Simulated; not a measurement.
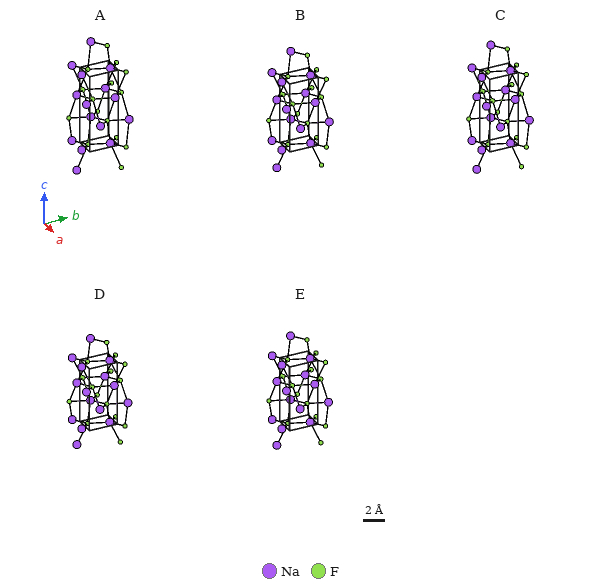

5 geometries from one relaxation of a crystal of NaF (a generated structure, set up in P3_212) (coarse preliminary run), in shuffled order. Style: ball-and-stick. Shown: the cell of the calculation, slightly off an axis.

Level of theory: DFT PBE, scalar-relativistic, plane waves, PAW. Set-up: plane-wave cutoff 420 eV; k-point mesh 6 × 6 × 4; occupations gaussian; smearing width 0.1 eV; no spin polarisation; cell and atoms relaxed; force threshold 0.04 eV/Å; at most 70 steps.

Q: Order the frames from highest to lowest energy.

A: D, E, B, C, A. They are steps 0, 1, 4, 6, 10, at +0.590 eV per cell of the calculation, +0.357 eV per cell of the calculation, +92.7 meV per cell of the calculation, +46.5 meV per cell of the calculation relative to the last. After 7 accepted moves (10 points after the start) the energy has fallen by 0.590 eV per cell of the calculation. The largest force component goes from 0.31 to 0.0033 eV/Å. Pressure: 10.59 GPa at the start and 0.10 GPa at the end. At 3 points the geometry stayed and the basis and grid were re-selected for the new cell (energy shift of 0.112 eV per cell of the calculation at most each time). The largest moves relative to the cell, 0.016 Å, are those of F atoms. By element the largest moves are F 0.016 Å, Na 0.011 Å. Cell: a = b 3.719 → 3.809 Å (+2.4 %), c 6.080 → 7.400 Å (+21.7 %). Volume +27.6 %. Near-neighbour distances that change, for instance: F–Na 2.280 → 2.694 Å, Na–Na 2.716 → 3.096 Å, Na–Na 2.785 → 3.137 Å, F–Na 2.088 → 2.165 Å. Among the angles between lasting bonds that change: F–Na–F 117.2° → 113.7°, Na–F–Na 117.2° → 113.7°, F–Na–F 153.5° → 157.0°. The space group stays P3_212 (No. 153).

Run time: the PBE cell relaxation behind this (6 atoms in its input) needed 1.9 min of wall time on one thread of Intel Xeon at 2.5 GHz (Skylake/Cascade Lake), with a peak memory of 0.39 GiB. The command was `dft run input.yaml --threads 1 --pin off --max-ram 2560MiB --backend cpu --events-out ev --progress --plain --runs-dir out`. The host was shared, and the program was a development build.
